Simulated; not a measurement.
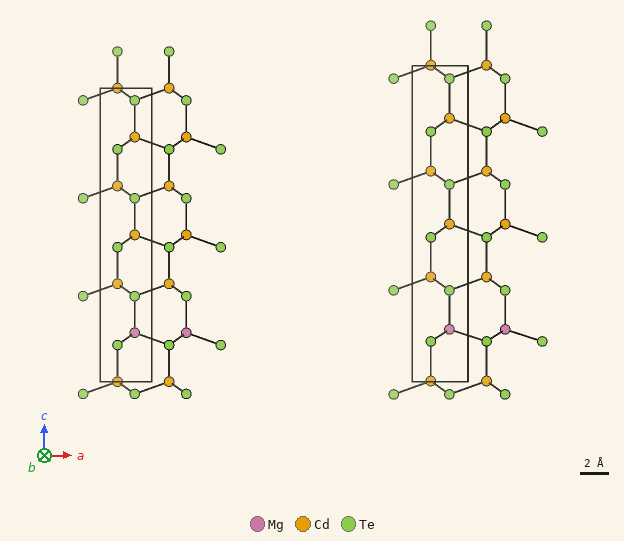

Two geometries of crystalline MgCd₅Te₆ (a generated structure, set up in P3m1) (coarse preliminary run), drawn at one scale. One is the start of a relaxation, the other its converged end. Style: ball-and-stick. Shown: the cell of the calculation, repeated 2 × 1 × 1 with one cell outlined, along the b axis.

Method: DFT PBE, scalar-relativistic, plane waves, PAW. (plane-wave cutoff 420 eV; k-point mesh 6 × 6 × 1; occupations gaussian; smearing width 0.1 eV; no spin polarisation; cell and atoms relaxed; force threshold 0.04 eV/Å; at most 70 steps)

Which one is relaxed?

The right one is the relaxed one. The largest move relative to the cell is that of a Te atom, 0.059 Å along +c. By element the largest moves are Te 0.059 Å, Cd 0.046 Å, Mg 0.027 Å. Cell: a = b 4.323 → 4.664 Å (+7.9 %), c 21.280 → 22.891 Å (+7.6 %). Volume +25.2 %. Near-neighbour distances that change, for instance: Cd–Te 2.655 → 2.870 Å, Mg–Te 2.650 → 2.831 Å. The space group stays P3m1 (No. 156). Over 4 accepted moves (5 points after the start) the energy falls by 248 meV per atom. The largest force component goes from 0.57 to 0.0052 eV/Å. The pressure goes from 13.43 to 0.04 GPa. At 1 point the geometry stayed and the basis and grid were re-selected for the new cell (energy shift of 1.5 meV per atom at most each time).

The PBE cell relaxation behind this (12 atoms in its input) took 2 min of wall time on one thread of Intel Xeon 6975P-C (Granite Rapids), with a peak memory of 0.89 GiB. The command was `dft run input.yaml --threads 1 --pin off --max-ram 2560MiB --backend cpu --events-out ev --progress --plain --runs-dir out`. The host was shared with other jobs. The program was a development build.
